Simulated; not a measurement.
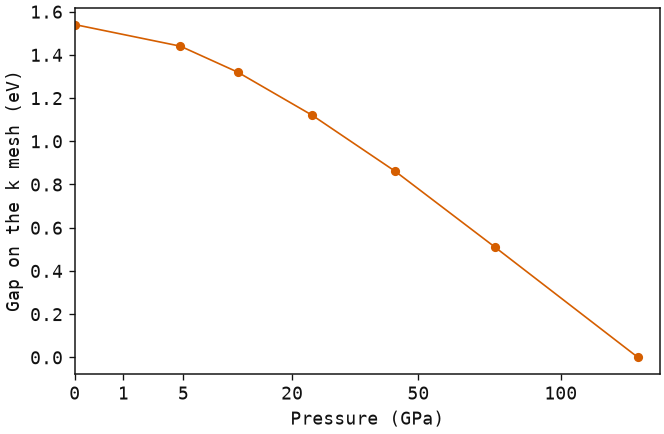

Smallest gap on the k mesh (the pressure axis goes as the square root).

System: zincblende AlAs, space group F-43m (No. 216), 2 atoms in the primitive cell; at the first point, cubic a = 5.729 Å, relaxed at zero pressure beforehand. The cell is squeezed uniformly and kept in this structure, whether or not it stays the stable one. PBE, all-electron LAPW, no spin polarisation, no spin-orbit coupling, 11×11×11 k mesh, Fermi-Dirac smearing of 0.08 eV.

How does the gap change along the series?

Answer. The gap falls from 1.54 eV at 0 GPa to 0.51 eV at 75 GPa and closes on the mesh between 75 GPa and 134 GPa.

| pressure | gap (eV) | V/V0 |
| --- | --- | --- |
| 0 GPa | 1.54 | 1.00 |
| 5 GPa | 1.44 | 0.94 |
| 11 GPa | 1.32 | 0.88 |
| 24 GPa | 1.12 | 0.80 |
| 44 GPa | 0.86 | 0.72 |
| 75 GPa | 0.51 | 0.64 |
| 134 GPa | none | 0.55 |

Spin-orbit coupling is left out, which matters for As. LDA, GGA and most meta-GGA functionals understate gaps. A mesh with an odd division misses points of the zone boundary, where band edges can lie.

Cost: 7 timed runs behind this (inputs of 2 atoms) needed 22 to 30 s of wall time each (median 25 s), on one thread of Arm Neoverse V1. Launch command: `dft run input.yaml --threads 1 --pin off --max-ram 2048MiB --backend cpu --events-out ev --progress --plain --runs-dir out`. The hosts were shared with other jobs. The program was a development build.
